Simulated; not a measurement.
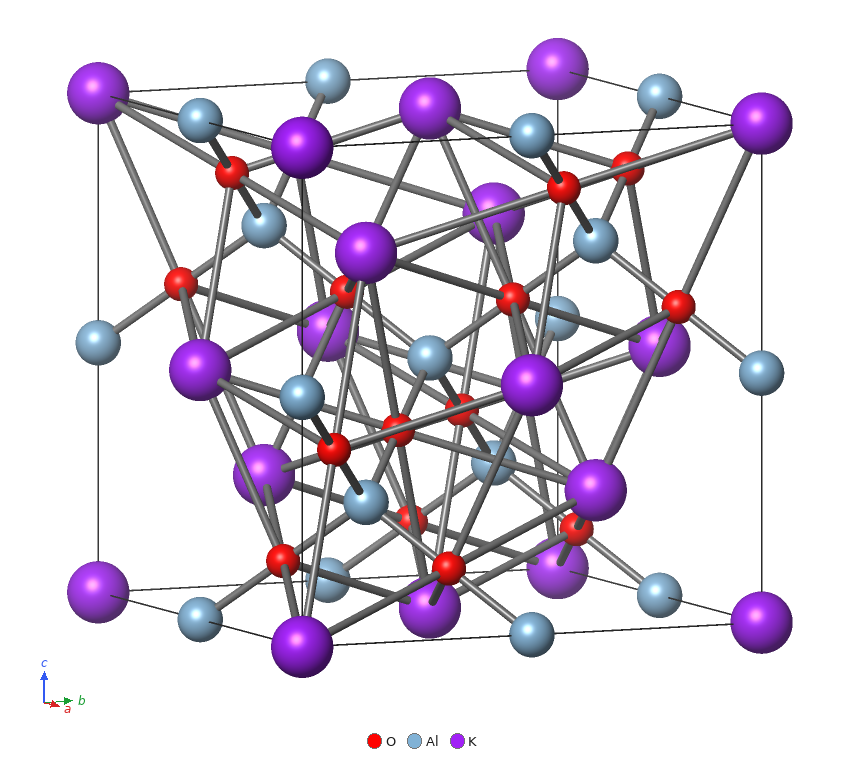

Crystal structure, ball-and-stick style, seen slightly off an axis. Thin lines show the conventional unit cell, with boundary atoms drawn in all their periodic places. Cell: a = 7.83 Å, b = 7.83 Å, c = 7.83 Å, α = 90.00°, β = 90.00°, γ = 90.00°.

The model is a generated cell, made by putting these elements into a known structure type (the compound may or may not exist in this form); its atoms and cell weren't optimised. It went into a calculation with the program.

**Notes on the structure:**

It has the composition KAlO$_{2}$. Space group Fd-3m (No. 227), lattice face-centred cubic. One cell contains 8 K, 8 Al, 16 O, 32 atoms in all. About every O there are six K and two Al in a distorted cubic arrangement (about 3.2 Å to K, 1.7 Å to Al). Around each Al lie four O in a tetrahedral arrangement at about 1.7 Å. Each K has twelve O at about 3.2 Å. The bonds build a three-dimensional framework.

Electronic-structure method: DFT, PAW plane waves, PBE. Parameters: an energy cutoff of 420 eV, k-points about 0.23 Å⁻¹ apart, Methfessel-Paxton smearing of 0.025 eV, no spin polarisation.

**How large a gap does the method give, if there is one?**

An insulator at this level, with a gap of 3.30 eV on the k-mesh.

**How charged are the atoms, by the Bader scheme?**

K +0.85 e; Al +2.53 e; O -1.69 e.

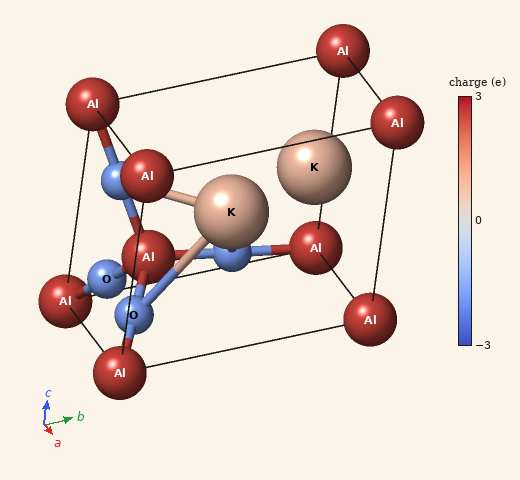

The atoms coloured by those charges. The run's cell of 8 atoms is drawn, so axes and origin can differ from the first picture.

**Is this the optimised geometry for these settings?**

No. All forces vanish to within 0.01 eV/Å. The pressure is 9.9 GPa, so the cell would expand.

Time and hardware: the run behind this (8 atoms in its input) took 45 s (wall time) on one thread (processor not recorded). The program was a development build.
